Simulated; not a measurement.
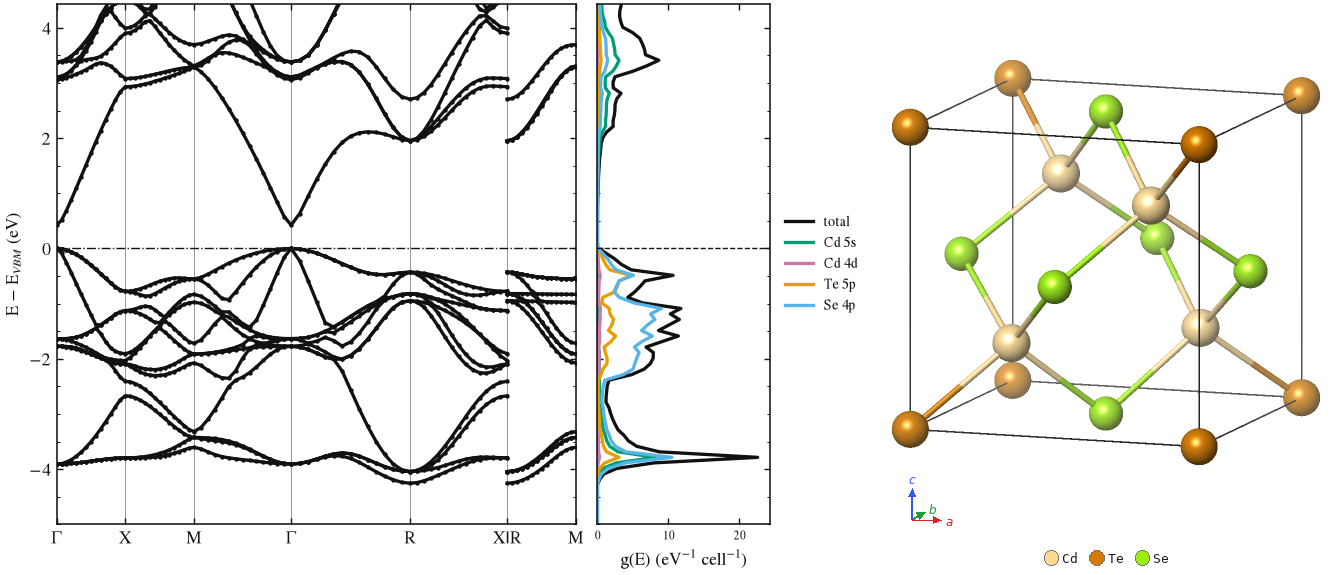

Band structure and density of states, beside the structure. Energies are counted from the top of the valence band. The partial curves are projected on Löwdin-orthogonalised atomic shells; they sum to less than the total at higher energies, where shells without a projector contribute.

Input of the run:

```
crystal:
  lattice:
    - [6.302324718, 0.0, 0.0]
    - [0.0, 6.302324718, 0.0]
    - [0.0, 0.0, 6.302324718]
  atoms:
    - { symbol: Cd, position: [0.7415917998, 0.7415917998, 0.2584082002] }
    - { symbol: Cd, position: [0.7415917998, 0.2584082002, 0.7415917998] }
    - { symbol: Cd, position: [0.2584082002, 0.7415917998, 0.7415917998] }
    - { symbol: Cd, position: [0.2584082002, 0.2584082002, 0.2584082002] }
    - { symbol: Te, position: [0.0, 0.0, 0.0] }
    - { symbol: Se, position: [0.0, 0.5, 0.5] }
    - { symbol: Se, position: [0.5, 0.0, 0.5] }
    - { symbol: Se, position: [0.5, 0.5, 0.0] }
basis:
  ecutwfc: 420
kpoints:
  mp_grid: { grid: [6, 6, 6] }
  band_path:
    path:
      - [[0.0, 0.0, 0.0], [0.0, 0.5, 0.0], [0.5, 0.5, 0.0], [0.0, 0.0, 0.0], [0.5, 0.5, 0.5], [0.0, 0.5, 0.0]]
      - [[0.5, 0.5, 0.5], [0.5, 0.5, 0.0]]
    npoints: 14
hamiltonian:
  xc: pbe
scf:
  occupations: { method: gaussian, width: 0.02 }
  n_extra_bands: 20
output:
  forces: true
  stress: true
  eigenvalues: true
  populations: true
  dos: { projected: true, de: 0.02, nscf_kmesh: { grid: [9, 9, 9] } }
  bader: true
  write_density: true
  write_potential: true
  elf: true
  volumetric_format: npy
```

Launched with:
```bash
dft run input.yaml --threads 1 --pin off --max-ram 2560MiB --backend cpu --events-out ev --progress --plain --runs-dir out
```

### Read off the fundamental gap and say whether it is direct.

The material is gapped. The gap along this path is 0.42 eV and direct: both edges lie at Γ.

### Which states form the top of the valence band?

By projected weight, the top eV of the valence band is Se 4p (55 %) and Te 5p (40 %).

The structure is an invented one, so it need not be a known or stable phase. Spin-orbit coupling is left out, which matters for Te.

Run time: the PBE single point behind this (8 atoms in its input) took 8.7 min of wall time on one thread of Intel Xeon at 2.5 GHz (Skylake/Cascade Lake), with a peak memory of 1.3 GiB. The host was shared, so the time is rough. The program was a development build.
